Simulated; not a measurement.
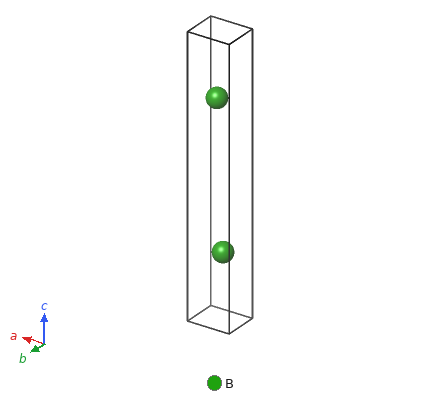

B (P6_3/mmc, No. 194): coordinates from a relaxation with the program, DFT, r2SCAN, plane waves (500 eV) with PAW, scalar-relativistic; the starting structure was generated, so it need not be a known form of this composition.

```
B
1.0
     1.70793    0.00000    0.00000
    -0.85396    1.47911    0.00000
     0.00000    0.00000    7.76640
B
2
Direct
  0.33333 0.66667 0.25000
  0.66667 0.33333 0.75000
```

Question: What will a dark-field STEM-like image along [201] show? The image is simulated as a sum over atoms of Z^1.7, blurred by a 0.50 Å probe (no channelling). The probe carries 15 % of its weight in a tail 2.5 times as wide. Shot noise, a slight drift and the speckle of an amorphous layer were added.

Answer: The projected structure repeats with a cell of 1.56 × 1.67 Å, 118°. All columns are alike (B). The shortest distance between visible columns is 0.92 Å in projection. Along the beam the structure repeats every 8.48 Å (by the cell; the image doesn't show it).

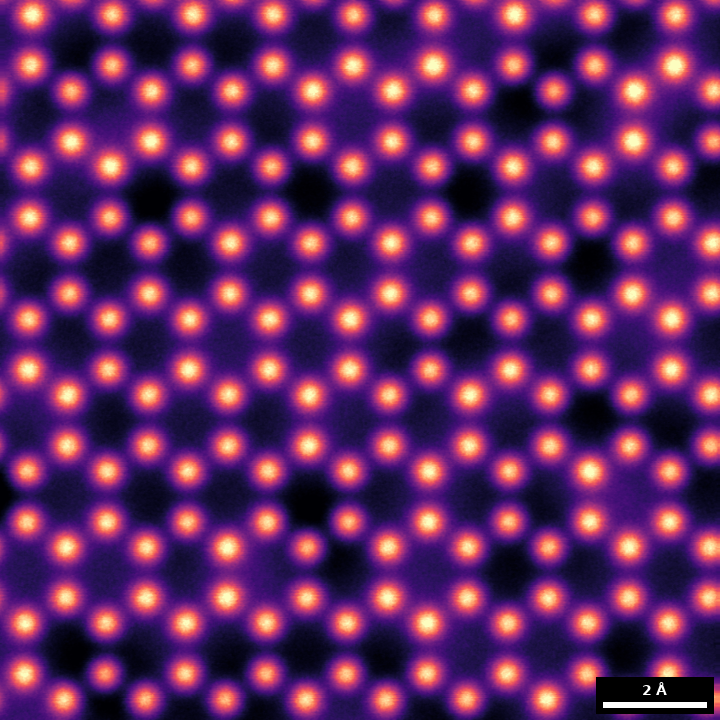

The simulated image.

Run time: the r2SCAN relaxation behind this (2 atoms in its input) took 1.9 min of wall time on one thread of Intel Xeon Platinum 8259CL (Skylake/Cascade Lake). Command: `dft run input.yaml --threads 1 --pin off --max-ram 3584MiB --backend cpu --events-out ev --progress --plain --runs-dir out`. The host was shared, and the program was a development build.
